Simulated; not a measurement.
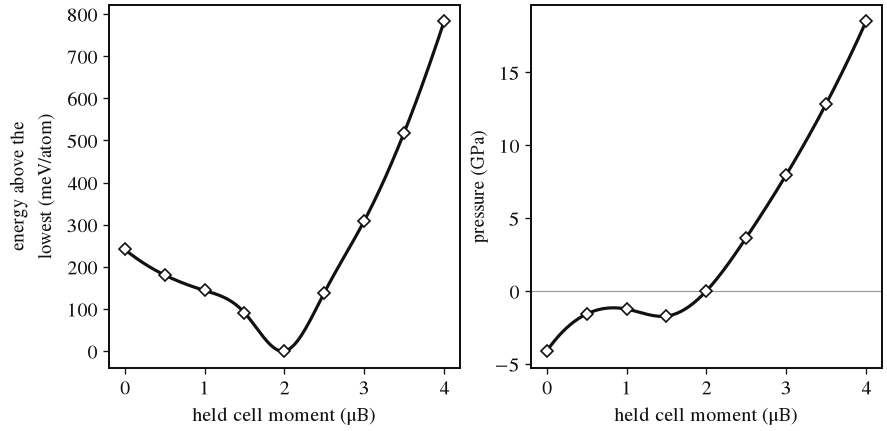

Plotted: energy above the lowest and pressure against held cell moment for CrO₂, space group P-3m1 (No. 164) (cell built by us, not taken from a database).

The given structure:
```yaml
crystal:
  lattice:
    - [2.89372, 0.00000, 0.00000]
    - [-1.44686, 2.50604, 0.00000]
    - [0.00000, 0.00000, 5.34313]
  atoms:
    - { symbol: Cr, position: [0.00000, 0.00000, 0.00000] }
    - { symbol: O, position: [0.33333, 0.66667, 0.17743] }
    - { symbol: O, position: [0.66667, 0.33333, 0.82257] }
```

How it was computed, with an electronic-structure code: fixed-spin-moment curve at fixed atoms: the total collinear moment of the cell is held, energies count from the lowest point of the curve, pressure is positive in compression; plane-wave DFT of a periodic cell. Level: PBE, collinear spin.

cell charge 0 e; exact exchange fraction 0; potentials PAW default; wave cutoff 420 eV; k mesh 18x18x8; k shift none; occupation rule Gaussian; occupation width 0.1 eV.

Q: At which held cell moment is the energy above the lowest least?

A: The lowest computed point is at held cell moment 2.0 μB (0 meV/atom).

Q: Read off the course of the pressure.

A: It goes from −4.1 GPa at held cell moment 0.0 μB to 18.5 GPa at 4.0 μB, not monotonically, and changes sign near 2.0 μB.

Limits of the calculation: one run started without moments.

The computed values:

| held cell moment (μB) | energy above the lowest (meV/atom) | pressure (GPa) |
| --- | --- | --- |
| 0.0 | 241 | −4.1 |
| 0.5 | 181 | −1.6 |
| 1.0 | 144 | −1.2 |
| 1.5 | 91 | −1.7 |
| 2.0 | 0 | 0.0 |
| 2.5 | 139 | 3.7 |
| 3.0 | 309 | 8.0 |
| 3.5 | 518 | 12.8 |
| 4.0 | 782 | 18.5 |

Time and hardware: 9 timed runs behind this (PBE single point; inputs of 3 atoms) took 9.6 to 61 s of wall time each (median 21 s), on one thread of Arm Neoverse V2. Launch command: `dft run input.yaml --threads 1 --pin off --max-ram 2560MiB --backend cpu --events-out ev --progress --plain --runs-dir out`. The hosts were shared, and the program was a development build.
